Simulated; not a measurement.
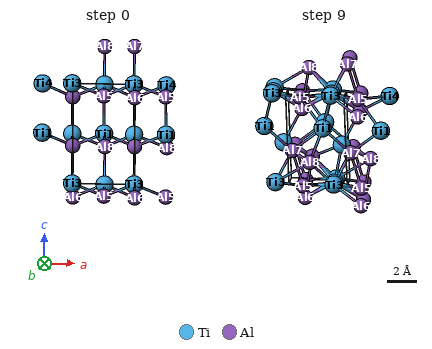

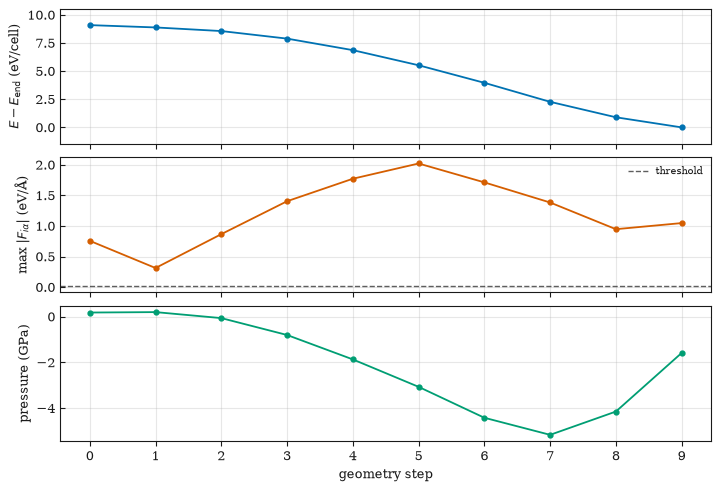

First and last geometry of a relaxation of crystalline TiAl (built on the zinc blende_216 type) (coarse preliminary run), with the history of the run. The picture is a ball-and-stick view of the cell of the calculation, seen along the b axis.

Level of theory: DFT PBE, scalar-relativistic, plane waves, PAW. Settings: plane-wave cutoff 420 eV; k-point mesh 6 × 4 × 4; occupations gaussian; smearing width 0.1 eV; no spin polarisation; cell and atoms relaxed; force threshold 0.015 eV/Å; at most 120 steps.

What do the curves and the structures tell?

The run was cut off at its time limit before the relaxation converged, so the last structure is only a point on the way. The largest moves relative to the cell, 1.25 Å, are those of Ti and Al atoms. Largest moves by element: Al 1.25 Å, Ti 1.24 Å. The drawn cell changes as follows: a 4.300 → 4.055 Å (−5.7 %), b 7.308 → 6.220 Å (−14.9 %), c 7.338 → 6.376 Å (−13.1 %), α 108.5° → 100.5°, β 91.1° → 94.8°, γ 89.3° → 86.5°; the volume changes by −28.0 %. Among the contacts that change: Al–Ti 4.919 → 2.498 Å, Al–Ti 4.880 → 2.579 Å, Al–Ti 5.006 → 2.895 Å, Al–Ti 4.909 → 2.960 Å. New near contacts form: Al–Ti (4.88 → 2.58 Å), Al–Ti (4.91 → 2.96 Å), Al–Ti (4.92 → 2.50 Å), Al–Ti (5.01 → 2.89 Å). Among the angles between lasting bonds that change: Ti–Al–Ti 111.3° → 168.9°, Ti–Al–Ti 108.3° → 58.8°, Ti–Al–Ti 108.3° → 60.1°. The space group stays P1 (No. 1). After 9 geometry steps the energy has fallen by 9.091 eV per cell of the calculation. Largest force component: 0.76 eV/Å at the start, 1 eV/Å at the end. Pressure: 0.18 GPa at the start and −1.59 GPa at the end.

Run time: the PBE cell relaxation behind this (8 atoms in its input) was stopped at its time limit after 3.5 min of wall time on one thread of Intel Xeon 6975P-C (Granite Rapids), with a peak memory of 0.67 GiB. Launch command: `dft run input.yaml --threads 1 --pin off --max-ram 2560MiB --backend cpu --events-out ev --progress --plain --runs-dir out`. The host was shared, and the program was a development build.
